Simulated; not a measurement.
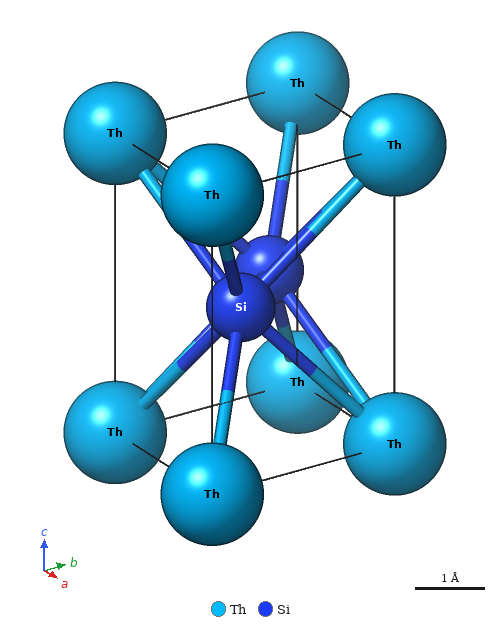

Drawn in the ball-and-stick manner and seen slightly off an axis. Atoms at the boundary of the conventional unit cell (the box) are drawn once for each face, edge or corner they touch.

Edges and angles: a = 4.143 Å, b = 4.143 Å, c = 4.486 Å, α = 90.00°, β = 90.00°, γ = 120.00°.

What is the formula unit?

ThSi2. The cell holds 1 Th, 2 Si, counting shared atoms by their share.

What space-group symmetry does the structure have?

P6/mmm (No. 191), with Th on 1a and Si on 2d.

Structure type?

AlB₂ type.

Describe the bonded network.

The bonds build a three-dimensional framework.

Provenance: a structure type known for this compound. Earlier steps of the study may have refined or changed the cell and positions. It went into a calculation with the program.

At this level of theory the cell isn't at rest (stretched, at -8 GPa), so its distances can differ from those at equilibrium, the more so the softer the solid.

Time and hardware: the PBE single point behind this (3 atoms in its input) needed 0.53 s on 4 threads of Arm Neoverse V2, with a peak memory of 0.34 GiB. The host was shared with other jobs. The program was a development build.
